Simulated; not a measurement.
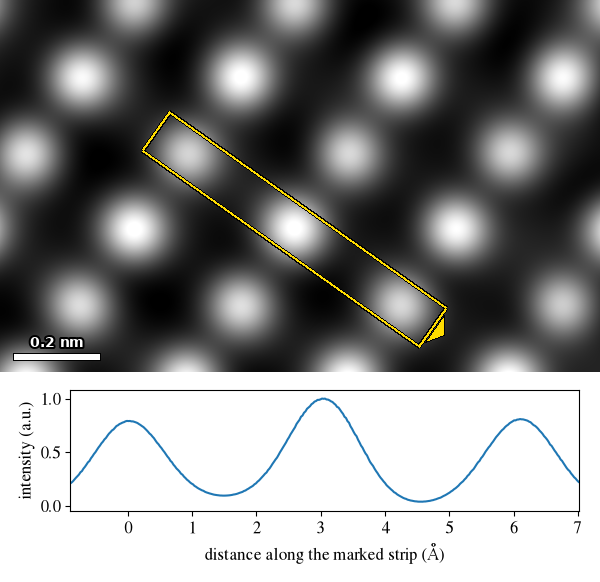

Dark-field STEM-like image of AgI (Fm-3m, No. 225) along [110]. Simulated incoherent Z contrast: every atom adds Z^1.6 spread by a probe of 1.30 Å full width; channelling and multiple scattering are left out. The probe carries 25 % of its weight in a tail 2.5 times as wide. The speckle of an amorphous layer was added. Model: coordinates from a relaxation with DFT, PAW plane waves, r2scan; the starting structure was generated, so it need not be a known form of this composition.

```cif
data_structure
_symmetry_space_group_name_H-M 'Fm-3m'
_symmetry_Int_Tables_number 225
_cell_length_a 6.1238
_cell_length_b 6.1238
_cell_length_c 6.1238
_cell_angle_alpha 90.000
_cell_angle_beta 90.000
_cell_angle_gamma 90.000
_cell_volume 229.65
loop_
_atom_site_label
_atom_site_type_symbol
_atom_site_symmetry_multiplicity
_atom_site_Wyckoff_symbol
_atom_site_fract_x
_atom_site_fract_y
_atom_site_fract_z
_atom_site_occupancy
Ag1 Ag 4 b 0.50000 0.00000 0.00000 1
I1 I 4 a 0.00000 0.00000 0.00000 1
```

The curve is the intensity along the marked strip, in the direction of its arrowhead, with zero distance at the first column. Brightness is counted from the darkest point of the image.

### List the columns that the line crosses, with their positions.

| position (Å) | atoms per repeat along the beam | height (% of the highest) |
| --- | --- | --- |
| 0.0 | 1 Ag | 80 |
| 3.1 | 1 I | 100 |
| 6.1 | 1 Ag | 80 |

The run behind this (2 atoms in its input) took 16 s of wall time on 2 threads of Arm Neoverse V1, with a peak memory of 0.51 GiB. Command: `dft run input.yaml --threads 2 --pin off --max-ram 3584MiB --backend cpu --events-out ev --progress --plain --runs-dir out`. The host was shared, so the time is rough. The program was a development build.
